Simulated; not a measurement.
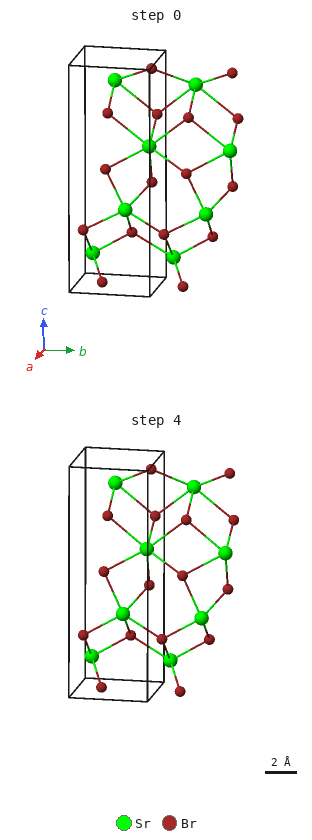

The structure of a crystal of SrBr₂ (a generated structure, set up in P1) (coarse preliminary run) before (top) and after (bottom) a relaxation, at one scale.

The picture is a ball-and-stick view of the cell of the calculation, repeated 1 × 2 × 1 with one cell outlined, seen slightly off an axis.

Computed with DFT PBE, scalar-relativistic, plane waves, PAW.

The input:
```yaml
crystal:
  lattice:
    - [0.0269647771, 3.7259067675, 3.7344462011]
    - [-0.0107721544, -3.8192379984, 3.8282025453]
    - [15.3775332042, 0.0792379922, 0.034155272]
  atoms:
    - { symbol: Sr, position: [0.4168089197, 0.1757845561, 0.1276833201] }
    - { symbol: Sr, position: [0.6707108555, 0.9286569348, 0.6331519228] }
    - { symbol: Sr, position: [0.1582100478, 0.4028909788, 0.8707847139] }
    - { symbol: Sr, position: [0.9066547212, 0.6770466074, 0.3686087105] }
    - { symbol: Br, position: [0.9229957789, 0.158924218, 0.2714183534] }
    - { symbol: Br, position: [0.1598296931, 0.9248023469, 0.731696436] }
    - { symbol: Br, position: [0.4189802417, 0.6622614036, 0.2286265192] }
    - { symbol: Br, position: [0.6618947849, 0.4133383695, 0.7688614963] }
    - { symbol: Br, position: [0.4136492749, 0.9074356961, 0.9538837249] }
    - { symbol: Br, position: [0.4282298867, 0.9131911957, 0.4551098079] }
    - { symbol: Br, position: [0.9387199227, 0.3970886198, 0.0480151032] }
    - { symbol: Br, position: [0.8975018728, 0.4327650733, 0.5421598919] }
basis:
  ecutwfc: 420
kpoints:
  mp_grid: { grid: [4, 4, 1] }
hamiltonian:
  xc: pbe
scf:
  occupations: { method: gaussian, width: 0.1 }
  lower_state_search: "off"
output:
  forces: true
  stress: true
  eigenvalues: true
relax:
  adjacent_minimum: "off"
  f_tol: 0.025
  max_steps: 60
  cell: { stress_tol: 0.25 }
```

Command:
```bash
dft run input.yaml --threads 4 --pin off --max-ram 8192MiB --backend cpu --events-out ev --progress --plain --runs-dir out
```

### Summarise the run.

Over 3 accepted moves (4 points after the start) the energy falls by 0.126 eV per cell of the calculation. The largest force component goes from 0.48 to 0.021 eV/Å. The pressure goes from −0.21 to 0.00 GPa. At 1 point the geometry stayed and the basis and grid were re-selected for the new cell (energy shift of 0.4 meV per cell of the calculation at most each time). The atom that moves furthest relative to the cell is Sr3 (0.11 Å along [3 3 −1]). Largest moves by element: Sr 0.11 Å, Br 0.10 Å. The drawn cell changes as follows: a 5.275 → 5.247 Å (−0.5 %), b 5.408 → 5.255 Å (−2.8 %), c 15.378 → 15.616 Å (+1.5 %), α 90.2° → 90.1°, β 89.4° → 90.0°, γ 89.9° → 90.3°; the volume changes by −1.8 %. Among the contacts that change: Sr3–Br6 3.548 → 3.390 Å, Sr1–Br11 3.059 → 3.188 Å, Sr2–Br8 3.488 → 3.362 Å, Sr3–Br11 2.950 → 3.072 Å. Among the angles between lasting bonds that change: Sr1–Br11–Sr3 132.8° → 138.5°, Sr1–Br9–Sr3 87.8° → 92.9°, Sr4–Br5–Sr4 122.0° → 118.5°. The space group stays P1 (No. 1).

Time and hardware: the PBE cell relaxation behind this (12 atoms in its input) needed 26 s of wall time on 4 threads of Arm Neoverse V2, with a peak memory of 0.9 GiB. The host was shared with other jobs. The program was a development build.
